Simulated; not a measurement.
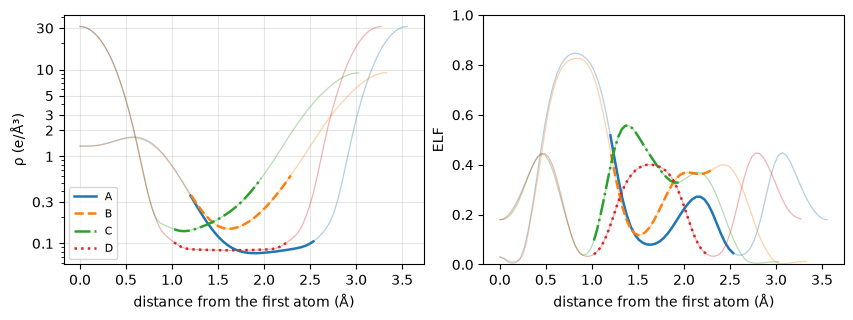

*LaMgTl. Valence pseudo-density and ELF along straight lines between neighbouring atoms. Thin, pale parts lie inside the atomic spheres.*

Space group P-62m; built by placing these elements on a known structure type.

The calculation used an electronic-structure code, DFT, PAW plane waves, r2SCAN.

In a PAW calculation such maps are meaningful between the atoms, not at the nuclei.

### Which curve belongs to which contact (La–Mg, La–Tl, Mg–Mg and Mg–Tl)? The first atom named is at distance zero.

Curve A: La–Mg (3.56 Å): ρ is about 0.08 e/Å³ halfway; the ELF is about 0.10 at the midpoint: no shared electron pair shows on this line. Curve B: La–Tl (3.33 Å): ρ is about 0.15 e/Å³ halfway; the ELF is about 0.15 at the midpoint: no localised pair shows between them. Curve C: Mg–Tl (3.03 Å): ρ is about 0.19 e/Å³ halfway, with its minimum of 0.14 e/Å³ about 1.1 Å from Mg; the ELF reaches about 0.55 near the midpoint. Curve D: Mg–Mg (3.27 Å): ρ at the midpoint is about 0.08 e/Å³; the ELF is about 0.40 at the midpoint.

Timing: the run behind this (9 atoms in its input) took 2.1 min on 2 threads (processor not recorded). Command: `dft run input.yaml --threads 2 --pin off --max-ram 2560MiB --backend cpu --events-out ev --progress --plain --runs-dir out`. The program was a development build.
